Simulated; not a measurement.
System: LaF₃, space group P6_3/mmc (No. 194) (cell built by us, not taken from a database).

Structure:
```cif
data_structure
_symmetry_space_group_name_H-M 'P 1'
_symmetry_Int_Tables_number 1
_cell_length_a 4.1980
_cell_length_b 4.1980
_cell_length_c 7.3845
_cell_angle_alpha 90.000
_cell_angle_beta 90.000
_cell_angle_gamma 120.000
_cell_volume 112.70
loop_
_atom_site_label
_atom_site_type_symbol
_atom_site_fract_x
_atom_site_fract_y
_atom_site_fract_z
_atom_site_occupancy
La1 La 0.33333 0.66667 0.25000 1
La2 La 0.66667 0.33333 0.75000 1
F1 F 0.00000 0.00000 0.25000 1
F2 F 0.00000 0.00000 0.75000 1
F3 F 0.33333 0.66667 0.57846 1
F4 F 0.66667 0.33333 0.07846 1
F5 F 0.66667 0.33333 0.42154 1
F6 F 0.33333 0.66667 0.92154 1
```

Computed with an electronic-structure code: plane-wave density functional theory, PAW datasets, Gaussian smearing 0.05 eV: equation of state, the given cell scaled in volume with shape and atoms relaxed at each volume (as far as symmetry leaves them free); third-order Birch-Murnaghan fit. Level: PBE, no spin polarisation.

- PAW set: soft_2
- wave cutoff: 420 eV
- k mesh: 8×8×4

V(given) is 14.09 Å³/atom.

What does the calculation give for the energy above the given cell and pressure against V/V(given)? The V/V(given) takes the values 0.945, 0.960, 0.980, 1.000, 1.020, 1.040, 1.070, 1.100.

A third-order Birch–Murnaghan fit gives V0 = 14.09 Å³/atom, B0 = 107 GPa and B′ = 5.0. The energy above the given cell is 15.98 meV/atom at V/V(given) 0.945 and 38.67 meV/atom at 1.100; the lowest computed point is at V/V(given) 1.000 (0.00 meV/atom), in a single well. The pressure falls from 7.0 GPa at V/V(given) 0.945 to −8.0 GPa at 1.100, and changes sign near 1.000.

| V/V(given) | energy above the given cell (meV/atom) | pressure (GPa) |
| --- | --- | --- |
| 0.945 | 15.98 | 7.0 |
| 0.960 | 8.24 | 4.8 |
| 0.980 | 2.00 | 2.3 |
| 1.000 | 0.00 | 0.0 |
| 1.020 | 1.76 | −2.0 |
| 1.040 | 6.89 | −3.8 |
| 1.070 | 20.01 | −6.1 |
| 1.100 | 38.67 | −8.0 |

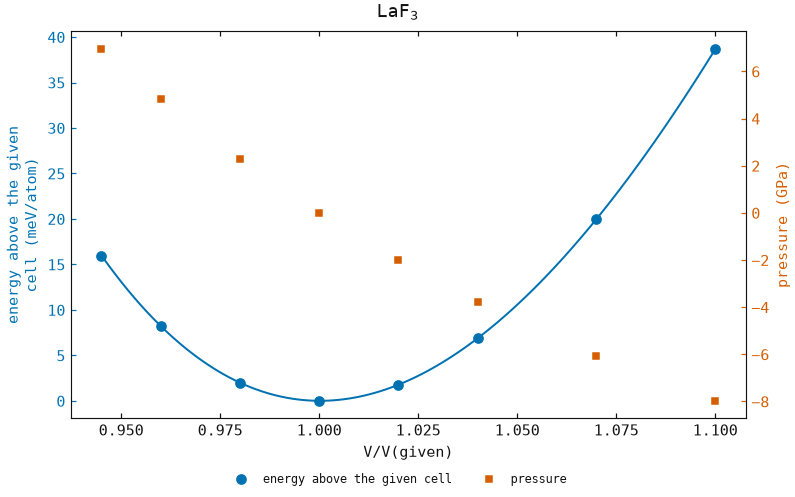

Wall time of the runs with 8 atoms in the input, where recorded: PBE fixed-volume relaxation (7 runs), 2.6 to 3.2 s each; PBE single point, 9.8 s. They ran on 4 threads of AMD EPYC 9B45 (Zen 5). Launch command: `dft run input.yaml --threads 4 --pin off --max-ram 8192MiB --backend cpu --events-out ev --progress --plain --runs-dir out`. This isn't a like-for-like benchmark. The hosts were shared, so the times are rough. The program was a development build.
